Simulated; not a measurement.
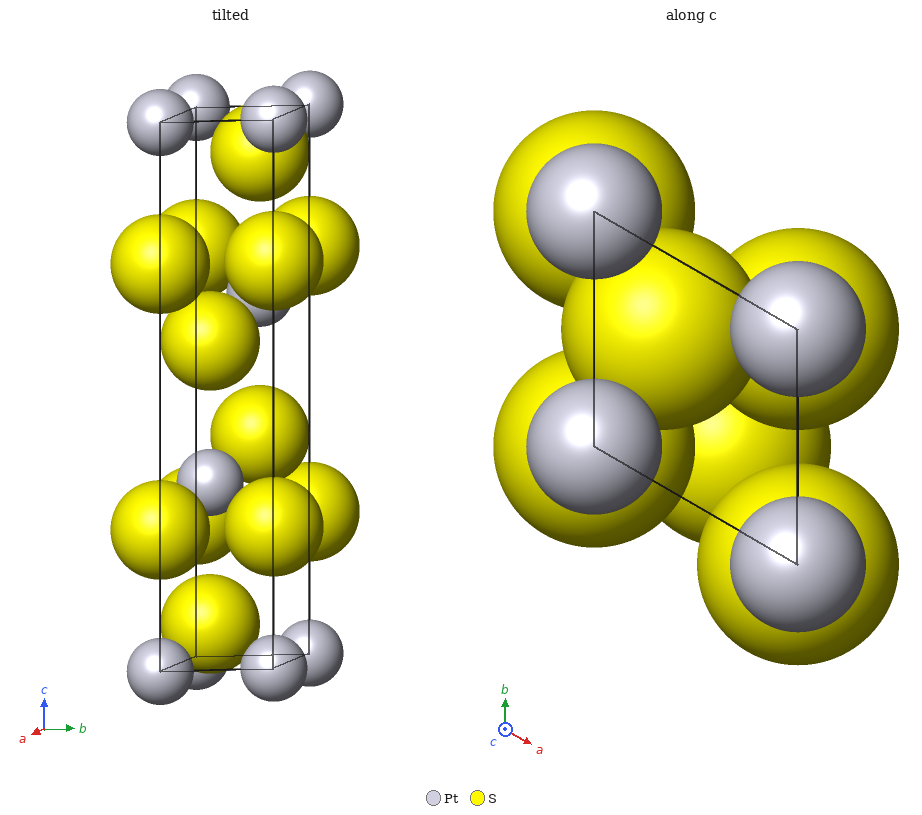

Shown here is a space-filling view of the crystal, taken slightly off an axis and along the c axis. One conventional unit cell is outlined, and atoms on its boundary appear in each equivalent place.

PtS2, cadmium chloride (CdCl₂) type, space group R-3m (No. 166), a = 3.496 Å, b = 3.496 Å, c = 16.692 Å, α = 90.00°, β = 90.00°, γ = 120.00°. Origin of the cell: a structure type filled with these elements by a generator (whether the compound takes this form wasn't checked). The cell was then strained or its atoms displaced on purpose. It went into a calculation with the program.

This one geometry was computed with an electronic-structure code (DFT, plane waves, PAW) at three levels of theory: PBE, r2SCAN and HSE06.

### Which level gives the highest pressure at this volume, and what does that say about its equilibrium volume?

Highest: PBE (4.9 GPa), which points to the largest equilibrium volume. Lowest, with the smallest volume: HSE06 (0.6 GPa). Levels within 0.5 GPa of each other can't be told apart.

### How does the band gap change with the level of theory?

PBE: a gap of 1.06 eV, indirect; r2SCAN: a gap of 1.22 eV, indirect; HSE06: a gap of 1.77 eV, indirect.

### Collect the results in a table.

| level | cutoff (eV) | k-mesh of the run's cell | gap (eV) | pressure (GPa) |
| --- | --- | --- | --- | --- |
| PBE | 420 | 8×8×8 | 1.06 | 4.9 |
| r2SCAN | 500 | 8×8×8 | 1.22 | 2.6 |
| HSE06 | 420 | 6×6×6 | 1.77 | 0.6 |

Gaps are taken on the k-mesh, the band path or extra points of each run.

Wall-clock times with 3 atoms in the input: PBE single point, 1.1 s; r2SCAN single point, 2.9 s; HSE06 single point, 59 s. They ran on 4 threads (processor not recorded). This isn't a like-for-like benchmark. The program was a development build.
